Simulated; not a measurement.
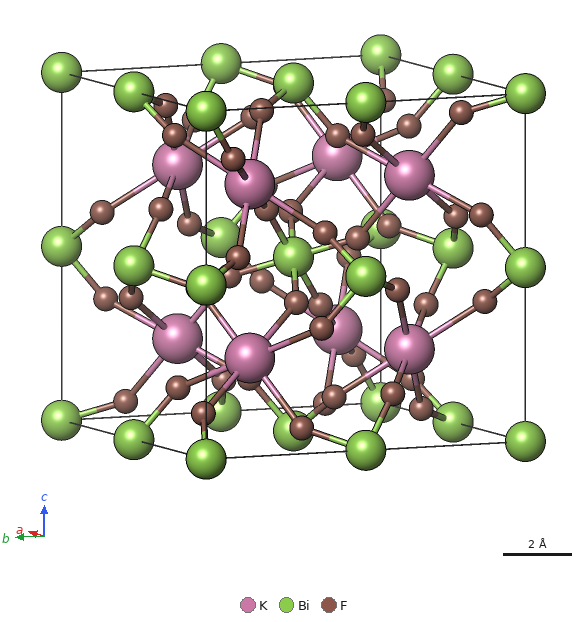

**Figure 1.** The structure as given in the input (ball-and-stick view of the cell 2 times as large as that of the calculation, set on its symmetry axes, seen at an oblique angle).

**Field-gradient calculation of KBiF6 (part 1 of 3)**

KBiF6 (32 atoms in the cell), computed with DFT, PBE, plane waves, PAW, no spin polarisation.

What the program printed:
```
Bi: output.efg is read without spin–orbit coupling, which moves field gradients at and beside such atoms by some per cent and up to a factor of two; PAW files take it under magnetization.noncollinear and magnetization.spin_orbit
Engine: dft, aarch64-unknown-linux-gnu
Pseudopotentials: kind: paw
Pseudopotential: K, paw, valence charge 9, recommended cutoff 420 eV (normal), K.paw
Pseudopotential: Bi, paw, valence charge 15, recommended cutoff 420 eV (normal), Bi.paw
Pseudopotential: F, paw, valence charge 7, recommended cutoff 420 eV (normal), F.paw
Functional definition: PBE
  parameter kappa = 0.804
  parameter beta = 0.06672455060314922
  exchange = pbe_x(kappa = kappa, mu = beta*pi^2/3)
  correlation = pbe_c(beta = beta)
Crystal: 32 atoms, lattice volume = 552.754 Å³
Basis set: ecut = 420 eV, 10833 PW (Γ), exchange–correlation on 144×144×144 points (8 copies of the dense FFT grid, shifted against one another)
Bands: 164, of which v1, the nominal top of the filled ones, is band 132 counted from 1 (131 counted from 0)
Symmetry: 24 space group operations
Space group: Ia-3 (ITA 206), of the structure as read, at distance tolerance 8.2e-5 Å
k-points: 8 of 64
Non-local potential: K, projectors of the file, l = 0: 3, l = 1: 2, l = 2: 2
Non-local potential: Bi, projectors of the file, l = 0: 2, l = 1: 2, l = 2: 2, l = 3: 2
Non-local potential: F, projectors of the file, l = 0: 2, l = 1: 2, l = 2: 1
PAW form: soft (Blöchl's): semilocal exchange-correlation on the pseudo side does not see the compensation charge
PAW one-centre angular grid: K, 110 points (default); XC on 64 Gauss nodes
PAW one-centre angular grid: Bi, 590 points (default); XC on 64 Gauss nodes
PAW one-centre angular grid: F, 110 points (default); XC on 64 Gauss nodes
Initial density: superposition of atomic densities (neutral atoms: chi_scale 0, normalization atom), corrected by the library's trained network
Initial wavefunctions: pseudopotential atomic-orbital guess
Functional: x = pbe(κ = 0.804, μ = 0.2195149727645171), c = pbe(β = 0.06672455060314922)
SCF iter   1: F=—  HF=-75142.001966 eV  |F-HF|=—  |Δ(HF+E_count)|=         —  Δρ=1.16e-3  dr2=3.47e-3  ethr=1.77e-3  ⟨swp⟩=6.6  Hψ=5870  notcnv=0  defer=49
preconditioner: auto → Resta (q_TF=auto, 2.412 Å⁻¹)  ε∞=2.8  [insulator: Δε(μ)=3.007 eV  Ē_g=19.036 eV  σ=0.020 eV  W_gap=1.00  n_scr=134 (ndim 8)  ℏωp=25.7 eV  f_vac=0.226  D(μ)=0.00/eV (n_scr^D=0)  ε∞_Penn≈2.8]
SCF iter   2: F=—  HF=-75142.006491 eV  |F-HF|=—  |Δ(HF+E_count)|=   4.53e-3  Δρ=5.65e-4  dr2=8.43e-4  ethr=1.31e-6  ⟨swp⟩=2.0  Hψ=2578  notcnv=0  defer=179
SCF iter   3: F=—  HF=-75142.008067 eV  |F-HF|=—  |Δ(HF+E_count)|=   1.58e-3  Δρ=1.13e-4  dr2=8.36e-5  ethr=3.19e-7  ⟨swp⟩=3.0  Hψ=2475  notcnv=0  defer=179
SCF iter   4: F=—  HF=-75142.007031 eV  |F-HF|=—  |Δ(HF+E_count)|=   1.04e-3  Δρ=4.08e-5  dr2=7.01e-6  ethr=3.17e-8  ⟨swp⟩=2.0  Hψ=1664  notcnv=0  defer=179
SCF iter   5: F=—  HF=-75142.007037 eV  |F-HF|=—  |Δ(HF+E_count)|=   5.81e-6  Δρ=2.02e-5  dr2=1.58e-6  ethr=2.66e-9  ⟨swp⟩=2.0  Hψ=1920  notcnv=0  defer=179
iter 6 met the thresholds in force, and the SCF goes on for the forces or the stress (scf.convergence.dr2_threshold)
SCF iter   6: F=-75142.007037 eV  HF=-75142.007037 eV  |F-HF|=3.59e-8  |Δ(HF+E_count)|=   3.02e-7  Δρ=2.16e-6  dr2=3.05e-8  ethr=3.79e-11  ⟨swp⟩=15.4  Hψ=11408  notcnv=0
SCF iter   7: F=—  HF=-75142.007037 eV  |F-HF|=—  |Δ(HF+E_count)|=   3.79e-8  Δρ=5.61e-7  dr2=1.80e-9  ethr=1.16e-11  ⟨swp⟩=2.8  Hψ=2363  notcnv=0
SCF iter   8: F=-75142.007037 eV  HF=-75142.007037 eV  |F-HF|=0.00e0  |Δ(HF+E_count)|=   2.24e-9  Δρ=1.52e-7  dr2=1.17e-10  ethr=1.00e-12  ⟨swp⟩=6.9  Hψ=6684  notcnv=0
SCF 1 converged in 8 iterations: F = -75142.007037 eV  dr2 = 1.17e-10
  greatest PAW one-centre occupation: 0.996 electrons in one spin orbital (limit 2), on the Bi atom at site 4 (counted from 0), in its partial waves of l = 2
SCF converged after 8 iterations
Free energy (F): -75142.007037 eV
Harris-Foulkes:  -75142.007037 eV  (|F-HF|=0.00e0)
Internal energy: -75142.007037 eV  (E = F + TS)
E sigma→0 (E₀):  -75142.007037 eV
Fermi energy:    1.522684 eV
--- Per-component energies (eV) ---
  E_band       = -2363.186799
  E_kinetic    = 7157.074050
  E_local      = -26364.226600  (includes V_loc(G=0)·N_el)
  E_nonlocal   = 4104.549786
  E_hartree    = 9645.798550
  E_xc         = -3030.397135
  E_vxc        = -3654.130037  (∫ρ·V_xc dr)
  E_paw        = -50630.949784  (= ΣΔE_a)
  E_vpaw       = -2898.099085  (= ΣTr[D̂ρ^β])
  E_aug_tail   = 0.049315  (compensation charges beyond the density's cutoff)
  E_ewald      = -16023.905218
  E_smearing   = -0.000000  (= −TS)
  E_closure    = 0.000000  (closes the sum)
  Σ components = -75142.007037   (vs F -75142.007037, Δ=0.00e0)
--- Forces (eV/Å), atoms counted from 1 ---
  atom   1  K     -0.00000000     0.00000000    -0.00000000
  atom   2  K     -0.00000000    -0.00000000    -0.00000000
  atom   3  K      0.00000000     0.00000000    -0.00000000
  atom   4  K      0.00000000    -0.00000000    -0.00000000
  atom   5  Bi     0.00000000    -0.00000000    -0.00000000
  atom   6  Bi     0.00000000    -0.00000000     0.00000000
  atom   7  Bi     0.00000000    -0.00000000     0.00000000
  atom   8  Bi     0.00000000    -0.00000000    -0.00000000
  atom   9  F     -0.00368318    -0.00602723     0.00294772
  atom  10  F      0.00368318     0.00602723     0.00294772
  atom  11  F     -0.00368318     0.00602723    -0.00294772
  atom  12  F      0.00368318    -0.00602723    -0.00294772
  atom  13  F      0.00294772    -0.00368318    -0.00602723
  atom  14  F      0.00294772     0.00368318     0.00602723
  atom  15  F     -0.00294772    -0.00368318     0.00602723
  atom  16  F     -0.00294772     0.00368318    -0.00602723
  atom  17  F     -0.00602723     0.00294772    -0.00368318
  atom  18  F      0.00602723     0.00294772     0.00368318
  atom  19  F      0.00602723    -0.00294772    -0.00368318
  atom  20  F     -0.00602723    -0.00294772     0.00368318
  atom  21  F      0.00368318     0.00602723    -0.00294772
  atom  22  F     -0.00368318    -0.00602723    -0.00294772
  atom  23  F      0.00368318    -0.00602723     0.00294772
  atom  24  F     -0.00368318     0.00602723     0.00294772
  atom  25  F     -0.00294772     0.00368318     0.00602723
  atom  26  F     -0.00294772    -0.00368318    -0.00602723
  atom  27  F      0.00294772     0.00368318    -0.00602723
  atom  28  F      0.00294772    -0.00368318     0.00602723
  atom  29  F      0.00602723    -0.00294772     0.00368318
  atom  30  F     -0.00602723    -0.00294772    -0.00368318
  atom  31  F     -0.00602723     0.00294772     0.00368318
  atom  32  F      0.00602723     0.00294772    -0.00368318
  max |Σ_I F_I| component: 5.20e-18 eV/Å
--- Stress (GPa, compression-positive) ---
        1.651323      -0.000000      -0.000000
       -0.000000       1.651323       0.000000
       -0.000000      -0.000000       1.651323
  P = ⅓ Tr σ = 1.6513 GPa (16.513 kbar)
--- PAW observables at the nuclei: V_zz in 10²¹ V/m², potentials from the cell's mean, atoms counted from 1 ---
  atom   1  K  V_zz =    +2.300817   η = 0.0000   by run symmetry: allowed   C_q = +3.3547 MHz
            electrostatic potential = -2064.594019 V   contact ρ = 34766.166662 e/Å³
  atom   2  K  V_zz =    +2.300817   η = 0.0000   by run symmetry: allowed   C_q = +3.3547 MHz
            electrostatic potential = -2064.594019 V   contact ρ = 34766.166662 e/Å³
  atom   3  K  V_zz =    +2.300817   η = 0.0000   by run symmetry: allowed   C_q = +3.3547 MHz
            electrostatic potential = -2064.594019 V   contact ρ = 34766.166662 e/Å³
  atom   4  K  V_zz =    +2.300817   η = 0.0000   by run symmetry: allowed   C_q = +3.3547 MHz
            electrostatic potential = -2064.594019 V   contact ρ = 34766.166662 e/Å³
  atom   5  Bi V_zz =    -4.197774   η = 0.0000   by run symmetry: allowed   C_q = +52.3749 MHz
            electrostatic potential = -17821.019603 V   contact ρ = 17905368.311639 e/Å³
  atom   6  Bi V_zz =    -4.197774   η = 0.0000   by run symmetry: allowed   C_q = +52.3749 MHz
            electrostatic potential = -17821.019603 V   contact ρ = 17905368.311639 e/Å³
  atom   7  Bi V_zz =    -4.197774   η = 0.0000   by run symmetry: allowed   C_q = +52.3749 MHz
            electrostatic potential = -17821.019603 V   contact ρ = 17905368.311639 e/Å³
  atom   8  Bi V_zz =    -4.197774   η = 0.0000   by run symmetry: allowed   C_q = +52.3749 MHz
            electrostatic potential = -17821.019603 V   contact ρ = 17905368.311639 e/Å³
  atom   9  F  V_zz =   +18.347188   η = 0.0372   by run symmetry: allowed
            electrostatic potential = -734.963226 V   contact ρ = 3129.410030 e/Å³
  atom  10  F  V_zz =   +18.347188   η = 0.0372   by run symmetry: allowed
            electrostatic potential = -734.963226 V   contact ρ = 3129.410030 e/Å³
  atom  11  F  V_zz =   +18.347188   η = 0.0372   by run symmetry: allowed
            electrostatic potential = -734.963226 V   contact ρ = 3129.410030 e/Å³
  atom  12  F  V_zz =   +18.347188   η = 0.0372   by run symmetry: allowed
            electrostatic potential = -734.963226 V   contact ρ = 3129.410030 e/Å³
  atom  13  F  V_zz =   +18.347188   η = 0.0372   by run symmetry: allowed
            electrostatic potential = -734.963226 V   contact ρ = 3129.410030 e/Å³
  atom  14  F  V_zz =   +18.347188   η = 0.0372   by run symmetry: allowed
            electrostatic potential = -734.963226 V   contact ρ = 3129.410030 e/Å³
  atom  15  F  V_zz =   +18.347188   η = 0.0372   by run symmetry: allowed
            electrostatic potential = -734.963226 V   contact ρ = 3129.410030 e/Å³
  atom  16  F  V_zz =   +18.347188   η = 0.0372   by run symmetry: allowed
            electrostatic potential = -734.963226 V   contact ρ = 3129.410030 e/Å³
  atom  17  F  V_zz =   +18.347188   η = 0.0372   by run symmetry: allowed
            electrostatic potential = -734.963226 V   contact ρ = 3129.410030 e/Å³
  atom  18  F  V_zz =   +18.347188   η = 0.0372   by run symmetry: allowed
            electrostatic potential = -734.963226 V   contact ρ = 3129.410030 e/Å³
  atom  19  F  V_zz =   +18.347188   η = 0.0372   by run symmetry: allowed
            electrostatic potential = -734.963226 V   contact ρ = 3129.410030 e/Å³
  atom  20  F  V_zz =   +18.347188   η = 0.0372   by run symmetry: allowed
            electrostatic potential = -734.963226 V   contact ρ = 3129.410030 e/Å³
  atom  21  F  V_zz =   +18.347188   η = 0.0372   by run symmetry: allowed
            electrostatic potential = -734.963226 V   contact ρ = 3129.410030 e/Å³
  atom  22  F  V_zz =   +18.347188   η = 0.0372   by run symmetry: allowed
            electrostatic potential = -734.963226 V   contact ρ = 3129.410030 e/Å³
  atom  23  F  V_zz =   +18.347188   η = 0.0372   by run symmetry: allowed
            electrostatic potential = -734.963226 V   contact ρ = 3129.410030 e/Å³
  atom  24  F  V_zz =   +18.347188   η = 0.0372   by run symmetry: allowed
            electrostatic potential = -734.963226 V   contact ρ = 3129.410030 e/Å³
  atom  25  F  V_zz =   +18.347188   η = 0.0372   by run symmetry: allowed
            electrostatic potential = -734.963226 V   contact ρ = 3129.410030 e/Å³
  atom  26  F  V_zz =   +18.347188   η = 0.0372   by run symmetry: allowed
            electrostatic potential = -734.963226 V   contact ρ = 3129.410030 e/Å³
  atom  27  F  V_zz =   +18.347188   η = 0.0372   by run symmetry: allowed
            electrostatic potential = -734.963226 V   contact ρ = 3129.410030 e/Å³
  atom  28  F  V_zz =   +18.347188   η = 0.0372   by run symmetry: allowed
            electrostatic potential = -734.963226 V   contact ρ = 3129.410030 e/Å³
  atom  29  F  V_zz =   +18.347188   η = 0.0372   by run symmetry: allowed
            electrostatic potential = -734.963226 V   contact ρ = 3129.410030 e/Å³
  atom  30  F  V_zz =   +18.347188   η = 0.0372   by run symmetry: allowed
            electrostatic potential = -734.963226 V   contact ρ = 3129.410030 e/Å³
  atom  31  F  V_zz =   +18.347188   η = 0.0372   by run symmetry: allowed
            electrostatic potential = -734.963226 V   contact ρ = 3129.410030 e/Å³
  atom  32  F  V_zz =   +18.347188   η = 0.0372   by run symmetry: allowed
            electrostatic potential = -734.963226 V   contact ρ = 3129.410030 e/Å³
--- Band table (eV; the first three rows and the last of 8) ---
  k-point 0: bands = ["-24.8314", "-24.8295", "-24.8295", "-24.8295", "-21.7974", "-21.7974", "-21.7952", "-21.7952", "-21.7952", "-21.7870", "-21.7870", "-21.7870", "-20.5747", "-20.4762", "-20.4762", "-20.4762", "-20.2186", "-20.2186", "-20.2176", "-20.2176", "-20.2176", "-20.2164", "-20.2164", "-20.2164", "-20.1918", "-20.1826", "-20.1826", "-20.1826", "-19.8823", "-19.8819", "-19.8819", "-19.8819", "-19.8656", "-19.8656", "-19.8163", "-19.8163", "-19.8163", "-19.7551", "-19.7551", "-19.7551",
      "-17.9695", "-17.9695", "-17.9695", "-17.9622", "-17.9622", "-17.9364", "-17.9364", "-17.9364", "-8.3721", "-8.3721", "-8.3721", "-8.3709", "-8.3496", "-8.3496", "-8.3496", "-8.3465", "-8.3465", "-8.3425", "-8.3425", "-8.3425", "-7.5093", "-7.4958", "-7.4958", "-7.4958", "-2.9375", "-2.9375", "-2.9375", "-2.9115", "-2.9115", "-2.9115", "-2.8578", "-2.8578", "-2.8257", "-2.6846", "-2.6846", "-2.6846", "-1.5209", "-1.5209", "-1.3533", "-1.3533",
      "-1.3533", "-1.1888", "-1.1163", "-1.1163", "-1.1163", "-1.0719", "-1.0491", "-1.0491", "-1.0491", "-1.0402", "-1.0402", "-0.9746", "-0.9746", "-0.9746", "-0.9372", "-0.9372", "-0.7424", "-0.7424", "-0.7424", "-0.6615", "-0.6615", "-0.6615", "-0.6463", "-0.6463", "-0.6207", "-0.5807", "-0.5807", "-0.5807", "-0.5334", "-0.5334", "-0.5334", "-0.4711", "-0.4711", "-0.4711", "-0.3292", "-0.3292", "-0.3292", "-0.2646", "-0.2646", "-0.2646",
      "-0.2384", "-0.2384", "-0.2384", "-0.1855", "-0.1855", "-0.1812", "-0.1506", "-0.1506", "-0.1506", "-0.0940", "-0.0940", "-0.0940", "3.0048", "3.4584", "3.4584", "3.4584", "9.4273", "9.4273", "9.4573", "9.5168", "9.5168", "9.5168", "9.8022", "10.0068", "10.0068", "10.0068", "10.6028", "10.6028", "10.6028", "10.9720", "10.9720", "10.9720", "11.6949", "11.6949", "11.6949", "11.7639", "11.7639", "12.7320", "12.7320", "12.7320",
      "12.9432", "13.0354", "13.2961", "13.2961"]
  k-point 1: bands = ["-24.8310", "-24.8296", "-24.8293", "-24.8293", "-21.7984", "-21.7968", "-21.7961", "-21.7952", "-21.7952", "-21.7887", "-21.7884", "-21.7884", "-20.5637", "-20.4948", "-20.4787", "-20.4786", "-20.2185", "-20.2184", "-20.2178", "-20.2176", "-20.2176", "-20.2168", "-20.2166", "-20.2166", "-20.1911", "-20.1851", "-20.1833", "-20.1832", "-19.8792", "-19.8783", "-19.8723", "-19.8678", "-19.8541", "-19.8472", "-19.8218", "-19.8132", "-19.8076", "-19.7691", "-19.7657", "-19.7619",
      "-17.9718", "-17.9705", "-17.9682", "-17.9646", "-17.9593", "-17.9418", "-17.9415", "-17.9410", "-8.4037", "-8.4006", "-8.3784", "-8.3780", "-8.3708", "-8.3683", "-8.3585", "-8.3578", "-8.3475", "-8.3442", "-8.3410", "-8.3373", "-7.4648", "-7.4624", "-7.4269", "-7.4205", "-2.9852", "-2.9820", "-2.9608", "-2.9278", "-2.9163", "-2.9000", "-2.8859", "-2.8752", "-2.8462", "-2.7440", "-2.7367", "-2.7243", "-1.4776", "-1.4579", "-1.2964", "-1.2912",
      "-1.2778", "-1.2306", "-1.1872", "-1.1708", "-1.1662", "-1.1187", "-1.0727", "-1.0579", "-1.0388", "-0.9967", "-0.9780", "-0.9595", "-0.9454", "-0.9359", "-0.8916", "-0.8900", "-0.8190", "-0.8094", "-0.7439", "-0.6742", "-0.6628", "-0.6432", "-0.6281", "-0.6098", "-0.5991", "-0.5968", "-0.5603", "-0.5475", "-0.5427", "-0.5249", "-0.4976", "-0.4926", "-0.4527", "-0.4522", "-0.4120", "-0.3656", "-0.3483", "-0.3104", "-0.3006", "-0.2958",
      "-0.2219", "-0.2027", "-0.1988", "-0.1852", "-0.1662", "-0.1587", "-0.1474", "-0.1469", "-0.1415", "-0.1009", "-0.0840", "-0.0826", "3.1214", "3.4367", "3.4744", "3.4760", "9.2061", "9.2781", "9.4090", "9.4136", "9.5239", "9.6162", "9.7634", "9.9120", "10.0197", "10.2456", "10.3667", "10.3793", "10.6276", "11.1513", "11.2603", "11.3136", "11.6885", "11.7916", "11.8472", "11.8733", "11.8933", "12.4848", "12.5136", "12.5913",
      "12.6786", "12.8935", "13.0083", "13.0696"]
```

Run time: the run behind this (32 atoms in its input) took 1.9 min on one thread of Arm Neoverse V2. Launch command: `dft run input.yaml --threads 1 --pin off --max-ram 3072MiB --backend cpu --events-out ev --progress --plain --runs-dir out`. The host was shared, and the program was a development build.
